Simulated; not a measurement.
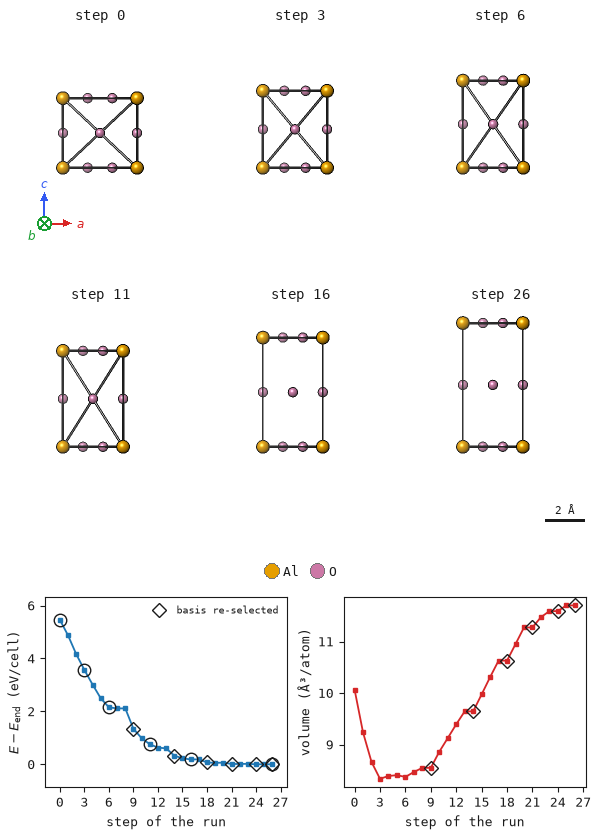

Frames of a relaxation of crystalline AlO5 (a generated structure, set up in P6/mmm) (coarse preliminary run), marked on the history of the run. Style: ball-and-stick. Shown: the cell of the calculation, along the b axis.

Method: DFT PBE, scalar-relativistic, plane waves, PAW.

Input
```yaml
crystal:
  lattice:
    - [4.40939565, 0.0, 0.0]
    - [-2.20469783, 3.81864865, 0.0]
    - [0.0, 0.0, 3.58769157]
  atoms:
    - { symbol: Al, position: [0.0, 0.0, 0.0] }
    - { symbol: O, position: [0.33333333, 0.66666667, 0.0] }
    - { symbol: O, position: [0.66666667, 0.33333333, 0.0] }
    - { symbol: O, position: [0.5, 0.0, 0.5] }
    - { symbol: O, position: [0.5, 0.5, 0.5] }
    - { symbol: O, position: [0.0, 0.5, 0.5] }
basis:
  ecutwfc: 420
kpoints:
  mp_grid: { grid: [6, 6, 6] }
hamiltonian:
  xc: pbe
scf:
  occupations: { method: gaussian, width: 0.1 }
  lower_state_search: "off"
output:
  forces: true
  stress: true
  eigenvalues: true
relax:
  adjacent_minimum: "off"
  f_tol: 0.04
  max_steps: 70
  cell: { stress_tol: 0.4 }
```

Run as
```bash
dft run input.yaml --threads 1 --pin off --max-ram 2560MiB --backend cpu --events-out ev --progress --plain --runs-dir out
```

Q: What happens along the run?

A: The atoms keep their places relative to the cell (all moves are under 0.005 Å). The drawn cell changes as follows: a = b 4.409 → 3.566 Å (−19.1 %), c 3.588 → 6.377 Å (+77.7 %); the volume changes by +16.2 %. Among the contacts that change: Al1–O4 2.842 → 3.653 Å, Al1–O2 2.546 → 2.059 Å, O4–O5 2.205 → 1.783 Å. The space group stays P6/mmm (No. 191). After 20 accepted moves (26 points after the start) the energy has fallen by 5.459 eV per cell of the calculation. All forces vanish by symmetry, so only the cell relaxes. The pressure goes from −11.95 to 0.11 GPa. At 6 points the geometry stayed and the basis and grid were re-selected for the new cell (energy shift of 0.771 eV per cell of the calculation at most each time). Energy changes below include the shifts from bases selected anew. From step 0 to 3: volume −17.2 %, energy −1.894 eV per cell of the calculation. From step 3 to 6: volume +0.4 %, energy −1.411 eV per cell of the calculation. From step 6 to 11: volume +9.0 %, energy −1.394 eV per cell of the calculation. From step 11 to 16: volume +13.0 %, energy −0.575 eV per cell of the calculation. From step 16 to 26: volume +13.5 %, energy −0.184 eV per cell of the calculation.

Limits of the set-up: an odd number of electrons was run without spin polarisation, which fails if the electron would localise.

The PBE cell relaxation behind this (6 atoms in its input) took 4.4 min of wall time on one thread of Intel Xeon at 2.5 GHz (Skylake/Cascade Lake), with a peak memory of 0.36 GiB. The host was shared with other jobs. The program was a development build.
